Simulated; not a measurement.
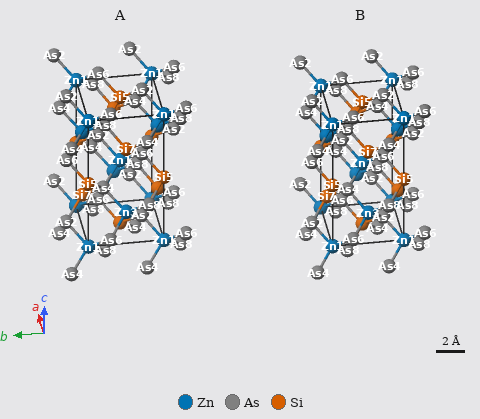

Two geometries of crystalline ZnSiAs2 (a generated structure, set up in I-42d), drawn at one scale. One is the start of a relaxation, the other its converged end. Style: ball-and-stick. Shown: the conventional cell (2 times the calculation's cell), from a free direction. Lengths and directions refer to the drawn axes.

Method: DFT, PBE, plane waves, PAW. Set-up: plane-wave cutoff 420 eV; k-point mesh 6 × 6 × 6; occupations fermi dirac; smearing width 0.02 eV; no spin polarisation; cell and atoms relaxed; force threshold 0.005 eV/Å.

Question: Which geometry has the lower energy?

Answer: Structure A is the relaxed one. The largest moves relative to the cell, 0.073 Å, are those of As2, As4, As6 and As8. As4 goes along +b. Zn and Si stay in place. The volume changes by +15.6 %, with a = b 5.354 → 5.669 Å (+5.9 %), c 10.709 → 11.048 Å (+3.2 %). Among the contacts that change: As2–Zn3 2.319 → 2.477 Å, As2–Si5 2.319 → 2.392 Å. Among the angles between lasting bonds that change: Zn1–As6–Zn3 109.5° → 106.0°, As2–Zn1–As6 109.5° → 112.2°, Si5–As6–Si7 109.5° → 111.6°. The space group stays I-42d (No. 122). Over 6 accepted moves (8 points after the start) the energy falls by 122 meV per atom. The largest force component goes from 0.72 to under 0.0001 eV/Å. Pressure: 13.41 GPa at the start and 0.00 GPa at the end. The SCF was repeated twice at an unchanged geometry on a basis and grid sized afresh for the cell, which shifted the energy by 1.3 meV per atom at most. The run took about 12 s of wall time on a shared GPU.
